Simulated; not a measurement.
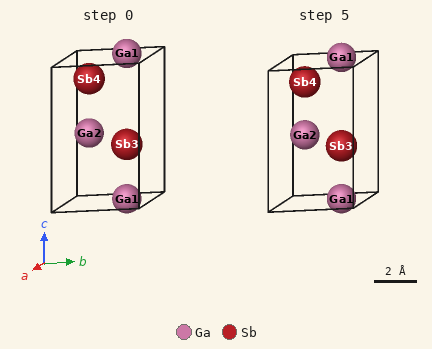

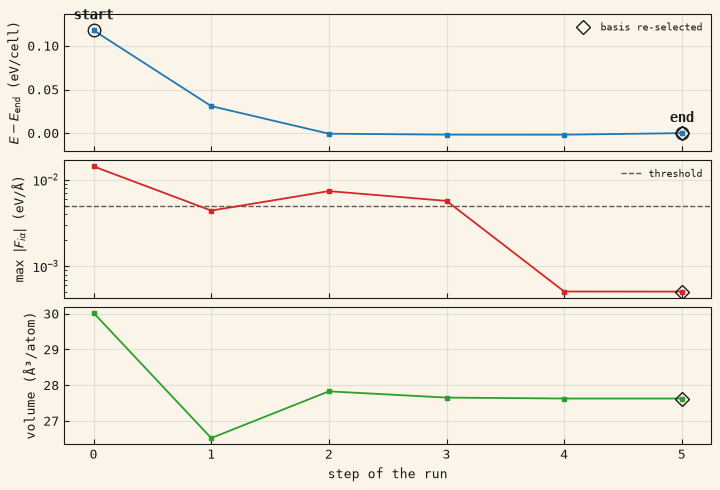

First and last geometry of a relaxation of a crystal of GaSb (built on the wurtzite type), with the history of the run. Style: spheres-only. Shown: the cell of the calculation, slightly off an axis.

Computed with DFT, LDA, plane waves, PAW.

Input
```yaml
crystal:
  lattice:
    - [4.3838720294, 0.0, 0.0]
    - [-2.1919360147, 3.7965445444, 0.0]
    - [0.0, 0.0, 7.2160496824]
  atoms:
    - { symbol: Ga, position: [0.3333333333, 0.6666666667, 0.0004749446] }
    - { symbol: Ga, position: [0.6666666667, 0.3333333333, 0.5004749446] }
    - { symbol: Sb, position: [0.3333333333, 0.6666666667, 0.3745250554] }
    - { symbol: Sb, position: [0.6666666667, 0.3333333333, 0.8745250554] }
kpoints:
  mp_grid: { grid: [6, 6, 4] }
hamiltonian:
  xc: lda
scf:
  occupations: { method: fermi_dirac, width: 0.02 }
relax:
  f_tol: 0.005
  cell: {}
```

Command:
```bash
dft run input.yaml --threads 2 --pin off --max-ram 2211MiB --backend cpu --events-out ev --progress --plain --runs-dir out
```

Q: Did the run converge, and what did it change?

A: It converged. The atoms keep their places relative to the cell (all moves are under 0.005 Å). Cell: a = b 4.384 → 4.265 Å (−2.7 %), c 7.216 → 7.015 Å (−2.8 %). Volume −8.0 %. Some distances before and after: Ga1–Sb4 2.689 → 2.616 Å, Ga1–Sb3 2.699 → 2.626 Å. The space group stays P6_3mc (No. 186). Over 4 accepted moves (5 points after the start) the energy falls by 0.118 eV per cell of the calculation. The largest force component goes from 0.014 to 0.00051 eV/Å. The pressure goes from −3.71 to 0.00 GPa. The SCF was repeated once at an unchanged geometry on a basis and grid sized afresh for the cell, which shifted the energy by 1.8 meV per cell of the calculation at most. The run took 33 s on 2 threads of Arm Neoverse N1 (shared host), peak memory 0.38 GiB.

```json
{"step": "0", "E − E(0), meV/atom": "0.00", "largest force component, eV/Å": "0.0143", "pressure, GPa": "-3.71", "volume, Å³/atom": "30.025", "note": ""}
{"step": "1", "E − E(0), meV/atom": "-21.72", "largest force component, eV/Å": "0.0044", "pressure, GPa": "2.51", "volume, Å³/atom": "26.520", "note": ""}
{"step": "2", "E − E(0), meV/atom": "-29.63", "largest force component, eV/Å": "0.0074", "pressure, GPa": "-0.36", "volume, Å³/atom": "27.829", "note": ""}
{"step": "3", "E − E(0), meV/atom": "-29.90", "largest force component, eV/Å": "0.0057", "pressure, GPa": "-0.05", "volume, Å³/atom": "27.654", "note": ""}
{"step": "4", "E − E(0), meV/atom": "-29.91", "largest force component, eV/Å": "0.0005", "pressure, GPa": "0.00", "volume, Å³/atom": "27.627", "note": ""}
{"step": "5", "E − E(0), meV/atom": "-29.47", "largest force component, eV/Å": "0.0005", "pressure, GPa": "0.00", "volume, Å³/atom": "27.627", "note": "same geometry, new basis"}
```
